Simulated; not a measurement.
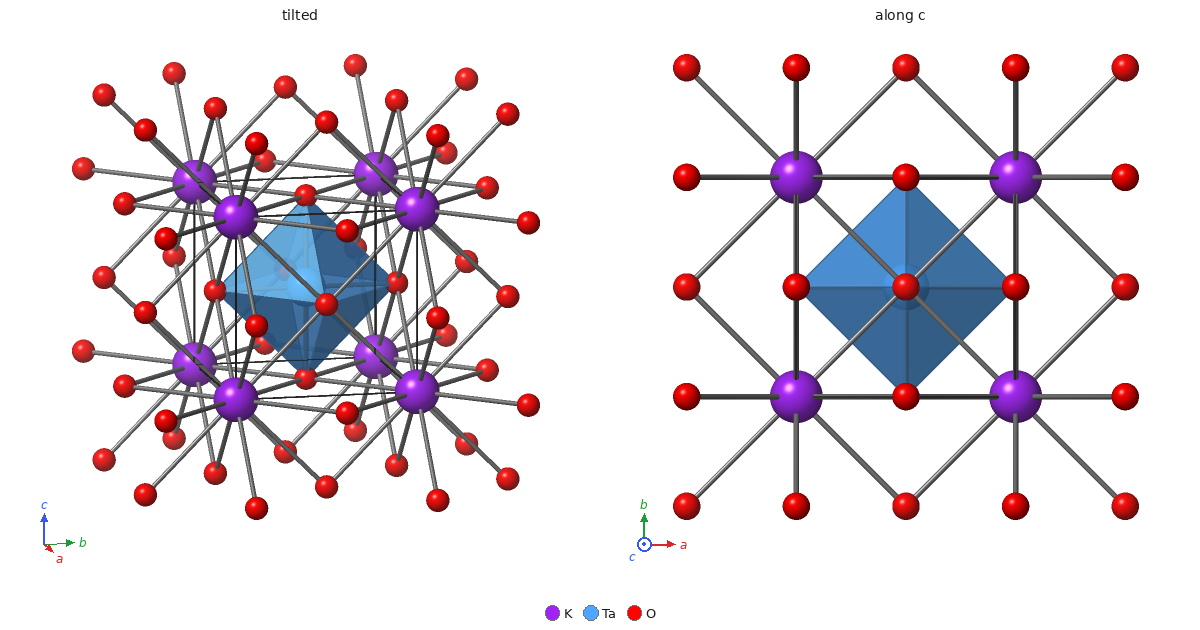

Polyhedral drawing of the structure, looking slightly off an axis and along the c axis. One conventional unit cell is outlined, and atoms on its boundary appear in each equivalent place. A few atoms beyond the faces are included.

KTaO₃, cubic perovskite, space group Pm-3m (No. 221), a = 4.024 Å, b = 4.024 Å, c = 4.024 Å, α = 90.00°, β = 90.00°, γ = 90.00°. Origin of the cell: a structure type known for this compound. Earlier steps of the study, as a rule a relaxation of our own, may have changed the cell and positions, so they can lie some per cent off the listed ones. An electronic-structure calculation with the program was run on it.

This one geometry was computed with an electronic-structure code (DFT, plane waves, PAW) at six levels of theory: PBE, r2SCAN, PBE with spin-orbit coupling, PBEsol, LDA and HSE06.

**Which level gives the highest pressure at this volume, and what does that say about its equilibrium volume?**

Highest: PBE (0.0 GPa) and PBE with spin-orbit coupling (-0.2 GPa), which points to the largest equilibrium volume. Lowest, with the smallest volume: LDA (-10.5 GPa). Levels within 0.5 GPa of each other can't be told apart.

**How does the band gap change with the level of theory?**

LDA: a gap of 2.02 eV on the k-mesh; PBE with spin-orbit coupling: a gap of 2.02 eV on the k-mesh; PBEsol: a gap of 2.07 eV on the k-mesh; PBE: a gap of 2.16 eV on the k-mesh; r2SCAN: a gap of 2.56 eV on the k-mesh; HSE06: a gap of 3.49 eV on the k-mesh.

**Collect the results in a table.**

| level | cutoff (eV) | k-mesh of the run's cell | gap (eV) | pressure (GPa) |
| --- | --- | --- | --- | --- |
| PBE | 420 | 8×8×8 | 2.16 | 0.0 |
| r2SCAN | 500 | 8×8×8 | 2.56 | -5.1 |
| PBE with spin-orbit coupling | 420 | 8×8×8 | 2.02 | -0.2 |
| PBEsol | 420 | 8×8×8 | 2.07 | -5.6 |
| LDA | 420 | 8×8×8 | 2.02 | -10.5 |
| HSE06 | 420 | 4×4×4 | 3.49 | -5.7 |

Gaps are taken on the k-mesh, the band path or extra points of each run.

Wall time of the runs with 5 atoms in the input: LDA single point, 1.3 s; PBEsol single point, 1.4 s; r2SCAN single point, 2.9 s; PBE single point with spin-orbit coupling, 9.4 s; HSE06 single point, 10 s; PBE elastic-constant run, 12 s. They ran on 4 threads of Arm Neoverse V2. Launch command: `dft run input.yaml --threads 4 --pin off --max-ram 7168MiB --backend cpu --events-out ev --progress --plain --runs-dir out`. This isn't a like-for-like benchmark. The hosts were shared, and the program was a development build.
